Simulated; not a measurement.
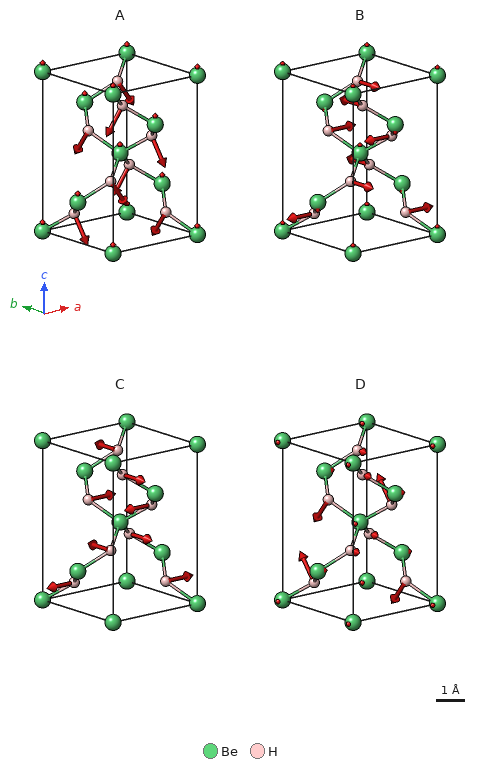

Four optical modes of crystalline BeH2 (a generated structure) at the zone centre, in no order (one member of each degenerate set). The red arrows give the relative displacements of the atoms. Style: ball-and-stick. Shown: the conventional cell (2 times the calculation's cell), from a free direction. Lengths and directions refer to the drawn axes.

All numbers below come from DFT PBE, scalar-relativistic, plane waves, PAW. Settings: plane-wave cutoff 420 eV; k-point mesh 8 × 8 × 8; occupations fixed; no spin polarisation.

Frequencies are those without the non-analytic (LO–TO) term.

Question: Rank the modes by frequency, softest first.

Answer: D (387 cm⁻¹), A (670 cm⁻¹), C (1022 cm⁻¹), B (1300 cm⁻¹). D, E: It mainly bends the Be–H bonds; the kinetic energy is shared as H 87 %, Be 13 %. A, B₂: It mainly bends the Be–H bonds; the kinetic energy is shared as H 87 %, Be 13 %. C, A₁: The Be atoms stay at rest; atoms of one kind move against one another, with no net shift of their sublattice. B, B₁: Atoms of one kind move against one another, with no net shift of any sublattice; the kinetic energy is shared as H 91 %, Be 9 %.

Time and hardware: the PBE phonon run behind this needed 7.4 min of wall time on 4 threads of Intel Xeon Platinum 8259CL (Skylake/Cascade Lake), with a peak memory of 0.99 GiB. The command was `dft run input.yaml --threads 4 --pin off --max-ram 8192MiB --backend cpu --events-out ev --progress --plain --runs-dir out`. The host was shared, and the program was a development build.
